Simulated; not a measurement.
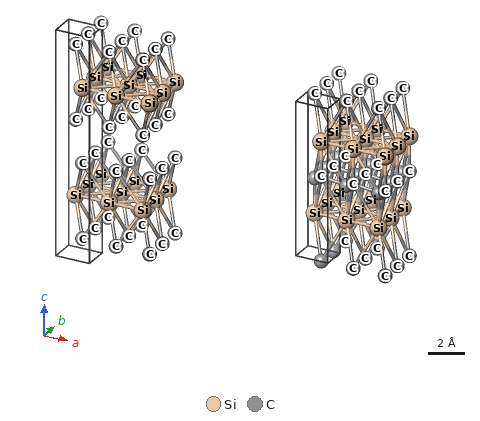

Two geometries of crystalline SiC₂ (a generated structure, set up in P6_3/mmc) (coarse preliminary run), drawn at one scale. One is the start of a relaxation, the other its converged end. A ball-and-stick model of the cell of the calculation, repeated 3 × 3 × 1 with one cell outlined, seen slightly off an axis.

Method: DFT PBE, scalar-relativistic, plane waves, PAW. Set-up: plane-wave cutoff 420 eV; k-point mesh 6 × 6 × 2; occupations gaussian; smearing width 0.1 eV; no spin polarisation; cell and atoms relaxed; force threshold 0.04 eV/Å; at most 70 steps.

Which of the two is the end point?

Answer. The right one is the relaxed one. Over 16 accepted moves (20 points after the start) the energy falls by 19.493 eV per cell of the calculation. Largest force component: 0.12 eV/Å at the start, 0.00075 eV/Å at the end. Pressure: −21.89 GPa at the start and −0.01 GPa at the end. The line search rejected the trial steps at points 13, 15 of the run, counted from 0. At 2 points the geometry stayed and the basis and grid were re-selected for the new cell (energy shift of 12.7 meV per cell of the calculation at most each time). The largest moves relative to the cell, 0.96 Å, are those of C atoms. Si stays in place. Cell: a = b 2.688 → 2.560 Å (−4.8 %), c 13.051 → 8.915 Å (−31.7 %). Volume −38.0 %. Near-neighbour distances that change, for instance: C–Si 4.350 → 2.016 Å, C–C 2.672 → 1.538 Å, C–Si 2.672 → 2.854 Å, Si–Si 2.688 → 2.560 Å. New near contacts form: C–C (2.67 → 1.54 Å), C–Si (4.35 → 2.02 Å). The space group stays P6_3/mmc (No. 194). Cost: 17 s on 1 thread of Intel(R) Xeon(R) 6975P-C (Granite Rapids), with other jobs on the host, peak memory 0.36 GiB.

Limits of the set-up: the k-point mesh may be coarse for a cell with partly filled bands.
